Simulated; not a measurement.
# Band-structure calculation of SiC

SiC (P6₃mc, 4 atoms in the cell), computed with DFT, r2SCAN, plane waves, PAW, no spin polarisation.

The structure was built on a prototype by a generator. The geometry comes from this level: r2SCAN (a point of a series of strains). It belongs to a series of runs on one base structure; here: epitaxial_xy strain +2.0%.

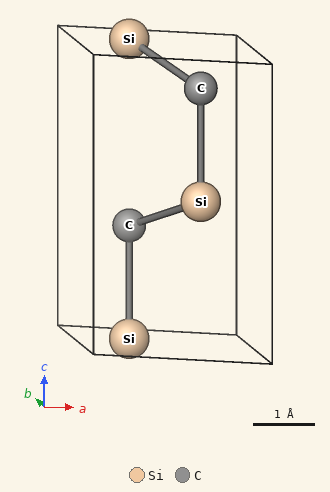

**Figure 1.** The structure (ball-and-stick view of the cell of the calculation, seen slightly off an axis).

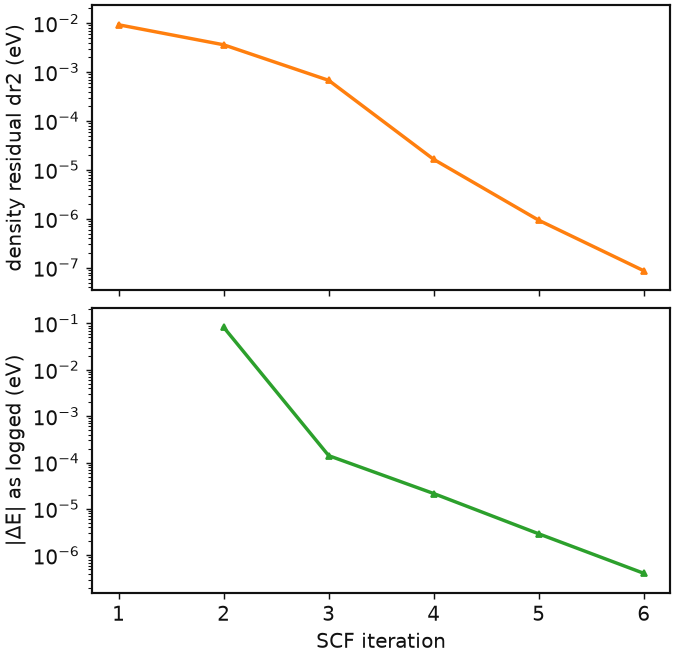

**Figure 2.** Convergence of the self-consistent field: density residual dr2 and size of the energy change against the SCF iteration. The residual falls at every step.

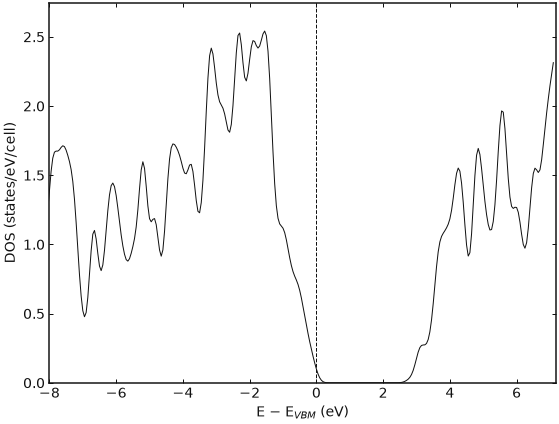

**Figure 3.** Density of states (the curve is built from the levels of the k mesh with Gaussians 0.3 eV wide, which also blur the band edges), with energies from the valence-band top. There is a gap of 2.78 eV on the k-point mesh. Small ripples come from the finite k-point mesh.

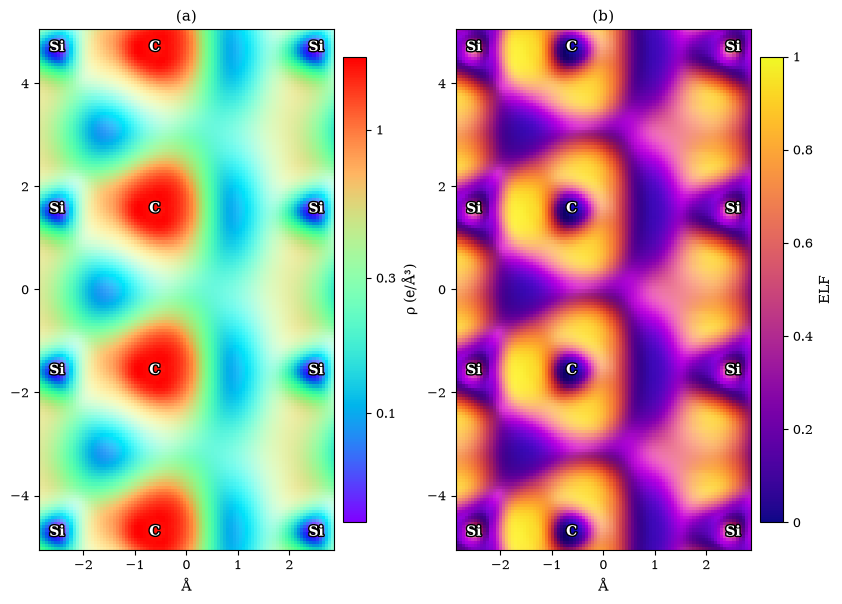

**Figure 4.** (a) valence charge density (pseudo); (b) electron localisation function on the (11̄0) plane of the conventional cell. The section cuts through Si and C sites. Si–C (1.90 Å): ρ at the midpoint is about 0.88 e/Å³; the ELF peaks at about 0.95 between the atoms, which marks a shared electron pair. Away from the nuclei the density in this plane falls to 0.08 e/Å³ at its lowest. The plotted fields are those of the smooth pseudo-waves, so they aren't physical inside the PAW spheres.

The input and output of the run follow.

## Input
```yaml
crystal:
  lattice:
    - [3.136863364, 0.0, 0.0]
    - [-1.568431682, 2.7166033614, 0.0]
    - [0.0, 0.0, 5.0321377631]
  atoms:
    - { symbol: Si, position: [0.3333333333, 0.6666666667, -0.0014138072] }
    - { symbol: Si, position: [0.6666666667, 0.3333333333, 0.4985861928] }
    - { symbol: C, position: [0.3333333333, 0.6666666667, 0.3764138072] }
    - { symbol: C, position: [0.6666666667, 0.3333333333, 0.8764138072] }
kpoints:
  mp_grid: { grid: [12, 12, 6] }
  band_path:
    path:
      - [0.0, 0.0, 0.0]
      - [0.5, 0.0, 0.0]
      - [0.3333333333, 0.3333333333, 0.0]
      - [0.0, 0.0, 0.5]
      - [0.5, 0.0, 0.5]
      - [0.3333333333, 0.3333333333, 0.5]
    npoints: 1
hamiltonian:
  xc: r2scan
scf:
  occupations: { method: fixed }
  n_extra_bands: 5
output:
  forces: true
  stress: true
  eigenvalues: true
  write_density: true
  write_potential: true
  elf: true
  volumetric_format: npy
```

Command:
```bash
dft run input.yaml --threads 2 --pin off --max-ram 20275MiB --backend cpu --events-out ev --progress --plain --runs-dir out
```

## What the program printed
```
scf.n_extra_bands = 5 over 8 filled bands (N_el = 16.0): the run solves 13 bands
Engine: dft, x86_64-unknown-linux-gnu
Pseudopotentials: kind: paw
Pseudopotential: Si, paw, valence charge 4, recommended cutoff 500 eV (meta_gga), Si.paw
Pseudopotential: C, paw, valence charge 4, recommended cutoff 500 eV (meta_gga), C.paw
Functional definition: r2SCAN
  parameter k0 = 0.174
  parameter k1 = 0.065
  parameter a1 = 4.9479
  exchange = r2scan_x(k0 = k0, k1 = k1, a1 = a1)
  correlation = r2scan_c
Crystal: 4 atoms, lattice volume = 42.882 Å³
Basis set: ecut = 500 eV, 1087 PW (Γ), exchange–correlation on 96×96×160 points (64 copies of the dense FFT grid, shifted against one another)
Bands: 13, of which v1, the nominal top of the filled ones, is band 8 counted from 1 (7 counted from 0)
Symmetry: 12 space group operations
Space group: P63mc (ITA 186), of the structure as read, at distance tolerance 3.5e-5 Å
k-points: 76 of 864 (time reversal used)
Non-local potential: Si, projectors of the file, l = 0: 2, l = 1: 2, l = 2: 2
Non-local potential: C, projectors of the file, l = 0: 2, l = 1: 2, l = 2: 1
PAW form: soft (Blöchl's): semilocal exchange-correlation on the pseudo side does not see the compensation charge
PAW frozen core: Si, regenerated for the run's functional (the file was generated under x = pbe(κ = 0.804, μ = 0.2195149727645171), c = pbe(β = 0.06672455060314922))
PAW frozen core: C, regenerated for the run's functional (the file was generated under x = pbe(κ = 0.804, μ = 0.2195149727645171), c = pbe(β = 0.06672455060314922))
PAW one-centre angular grid: Si, 302 points (default); XC on 160 Gauss nodes
PAW one-centre angular grid: C, 302 points (default); XC on 239 of its mesh's 2573 points in the sphere
Initial density: superposition of atomic densities (neutral atoms: chi_scale 0, normalization atom), corrected by the library's trained network
Initial wavefunctions: pseudopotential atomic-orbital guess
Functional: x = r2scan, c = r2scan; τ floored in thin density (d = 2e-4 eV/Å³)
SCF iter   1: F=—  HF=-1782.507137 eV  |F-HF|=—  |Δ(HF+E_count)|=         —  Δρ=5.83e-3  dr2=9.26e-3  dr2_τ=3.51e-1  ethr=1.77e-3  ⟨swp⟩=4.4  Hψ=5527  notcnv=0  defer=215
preconditioner: auto → none  [insulator: Δε(μ)=2.746 eV  Ē_g=13.049 eV  n_scr=8 (ndim 8)  ℏωp=22.7 eV  f_vac=0.000  ε∞_Penn≈4.0]
SCF iter   2: F=—  HF=-1782.589612 eV  |F-HF|=—  |Δ(HF+E_count)|=   8.25e-2  Δρ=3.93e-3  dr2=3.61e-3  dr2_τ=6.25e-5  ethr=5.79e-5  ⟨swp⟩=2.8  Hψ=2433  notcnv=0  defer=225
SCF iter   3: F=—  HF=-1782.589471 eV  |F-HF|=—  |Δ(HF+E_count)|=   1.41e-4  Δρ=1.30e-3  dr2=6.77e-4  dr2_τ=1.04e-5  ethr=2.26e-5  ⟨swp⟩=2.0  Hψ=1634  notcnv=0  defer=225
SCF iter   4: F=—  HF=-1782.589493 eV  |F-HF|=—  |Δ(HF+E_count)|=   2.15e-5  Δρ=2.37e-4  dr2=1.64e-5  dr2_τ=4.30e-6  ethr=4.23e-6  ⟨swp⟩=2.0  Hψ=1622  notcnv=0  defer=225
SCF iter   5: F=—  HF=-1782.589490 eV  |F-HF|=—  |Δ(HF+E_count)|=   2.91e-6  Δρ=6.42e-5  dr2=9.35e-7  dr2_τ=4.24e-8  ethr=1.02e-7  ⟨swp⟩=2.0  Hψ=1420  notcnv=0  defer=76
SCF iter   6: F=-1782.589490 eV  HF=-1782.589490 eV  |F-HF|=1.71e-8  |Δ(HF+E_count)|=   4.10e-7  Δρ=1.83e-5  dr2=8.68e-8  dr2_τ=1.20e-9  ethr=6.25e-10  ⟨swp⟩=13.3  Hψ=8476  notcnv=0
SCF 1 converged in 6 iterations: F = -1782.589490 eV  dr2 = 8.68e-8
  greatest PAW one-centre occupation: 0.654 electrons in one spin orbital (limit 2), on the C atom at site 3 (counted from 0), in its partial waves of l = 0
NSCF: frozen V_eff on 6 k-points
SCF converged after 6 iterations
Free energy (F): -1782.589490 eV
Harris-Foulkes:  -1782.589490 eV  (|F-HF|=1.71e-8)
Internal energy: -1782.589490 eV  (E = F + TS)
E sigma→0 (E₀):  -1782.589490 eV
Fermi energy:    9.097665 eV
--- Per-component energies (eV) ---
  E_band       = 45.541408
  E_kinetic    = 268.290143
  E_local      = -213.550768  (includes V_loc(G=0)·N_el)
  E_nonlocal   = 99.725370
  E_hartree    = 66.710080
  E_xc         = -201.428578
  E_vxc        = -235.523365  (∫ρ·V_xc dr)
  E_paw        = -1240.228913  (= ΣΔE_a)
  E_vpaw       = -17.902264  (= ΣTr[D̂ρ^β])
  E_aug_tail   = 0.000016  (compensation charges beyond the density's cutoff)
  E_vtau       = 11.080258  (kinetic-family band-sum trace: ∫τ·v_τ [+ j·A + Jᵃ·Aᵃ] dr)
  E_ewald      = -561.904426
  E_core_change = -0.202413  (= ΣΔE_core)
  E_smearing   = -0.000000  (= −TS)
  E_closure    = 0.000000  (closes the sum)
  Σ components = -1782.589490   (vs F -1782.589490, Δ=0.00e0)
--- Forces (eV/Å), atoms counted from 1 ---
  atom   1  Si     0.00000000    -0.00000000    -0.00233390
  atom   2  Si     0.00000000     0.00000000    -0.00233390
  atom   3  C      0.00000000    -0.00000000     0.00232242
  atom   4  C     -0.00000000     0.00000000     0.00232242
  max |Σ_I F_I| component: 2.30e-5 eV/Å
--- Stress (GPa, compression-positive) ---
      -11.603739       0.000000       0.000000
       -0.000000     -11.603739      -0.000000
        0.000000      -0.000000      -0.016163
  P = ⅓ Tr σ = -7.7412 GPa (-77.412 kbar)
--- Band table (eV; the first three rows and the last of 76) ---
  k-point 0: bands = ["-6.9933", "-3.3262", "0.3531", "7.5449", "7.5449", "9.0229", "9.0229", "9.0977", "13.7332", "15.6339", "15.8416", "15.8416", "17.2525"]
  k-point 1: bands = ["-6.8516", "-3.8672", "1.1212", "7.6291", "7.6291", "8.3657", "8.9060", "8.9060", "13.8724", "15.8902", "15.8902", "16.0371", "16.9752"]
  k-point 2: bands = ["-6.4308", "-4.8466", "2.7653", "6.6900", "7.8682", "7.8682", "8.6018", "8.6018", "14.2841", "15.7512", "16.1094", "16.1094", "17.2592"]
  k-point 75: bands = ["-2.3559", "-2.3559", "1.1325", "1.1325", "3.4387", "3.4387", "7.4015", "7.4015", "14.6604", "14.6604", "15.7625", "15.7625", "19.5987"]
```

## File v_z.tsv
```
# z_ang	v_es[eV]	v_tot[eV]
# format = dft-planar-average/11
# xc	r2scan
# density_cutoff_ev	2000
# datasets	Si=:simpson_from_first_knot:soft:shift=0	C=:simpson_from_first_knot:soft:shift=0
# lattice	3.136863364	0.000000000	0.000000000
# lattice	-1.568431682	2.716603361	0.000000000
# lattice	0.000000000	0.000000000	5.032137763
# sites	4
# site	14	0.000000000	1.811068908	-0.007114473
# site	14	1.568431682	0.905534454	2.508954409
# site	6	0.000000000	1.811068908	1.894166134
# site	6	1.568431682	0.905534454	4.410235015
0.000000	-4.252545e0	-1.770738e1
0.125803	-3.071193e0	-1.574335e1
0.251607	-1.488822e0	-1.322978e1
0.377410	5.934432e-1	-1.017193e1
0.503214	3.039954e0	-6.826898e0
0.629017	5.573538e0	-3.734092e0
0.754821	7.757224e0	-1.550503e0
0.880624	9.230437e0	-1.495959e-2
1.006428	1.000509e1	6.460091e-1
1.132231	1.014890e1	3.627585e-1
1.258034	9.481770e0	-8.474907e-1
1.383838	7.791702e0	-3.297149e0
1.509641	5.277867e0	-6.652774e0
1.635445	2.414068e0	-1.020653e1
1.761248	-5.208410e-1	-1.368641e1
1.887052	-3.175509e0	-1.685442e1
2.012855	-5.032676e0	-1.909598e1
2.138659	-5.895703e0	-2.025422e1
2.264462	-5.892679e0	-2.031819e1
2.390265	-5.244746e0	-1.936491e1
2.516069	-4.252545e0	-1.770738e1
2.641872	-3.071193e0	-1.574335e1
2.767676	-1.488822e0	-1.322978e1
2.893479	5.934432e-1	-1.017193e1
3.019283	3.039954e0	-6.826898e0
3.145086	5.573538e0	-3.734092e0
3.270890	7.757224e0	-1.550503e0
3.396693	9.230437e0	-1.495959e-2
3.522496	1.000509e1	6.460091e-1
3.648300	1.014890e1	3.627585e-1
3.774103	9.481770e0	-8.474907e-1
3.899907	7.791702e0	-3.297149e0
4.025710	5.277867e0	-6.652774e0
4.151514	2.414068e0	-1.020653e1
4.277317	-5.208410e-1	-1.368641e1
4.403121	-3.175509e0	-1.685442e1
4.528924	-5.032676e0	-1.909598e1
4.654727	-5.895703e0	-2.025422e1
4.780531	-5.892679e0	-2.031819e1
4.906334	-5.244746e0	-1.936491e1
```

## Key numbers

```tsv
quantity	value
outcome	converged
space group (tolerance 0.01 Å)	P6₃mc (186)
electrons treated	16
free energy	−1782.5895 eV
Fermi energy	9.098 eV
gap on the k-point mesh	2.78 eV
pressure	−7.74 GPa
largest force (length of the vector)	0.002 eV/Å
hardware	2 threads of AMD EPYC (Zen 3), 144 GiB of memory available, shared host
wall time	3.7 s (CPU time 7 s)
peak memory	0.66 GiB
```
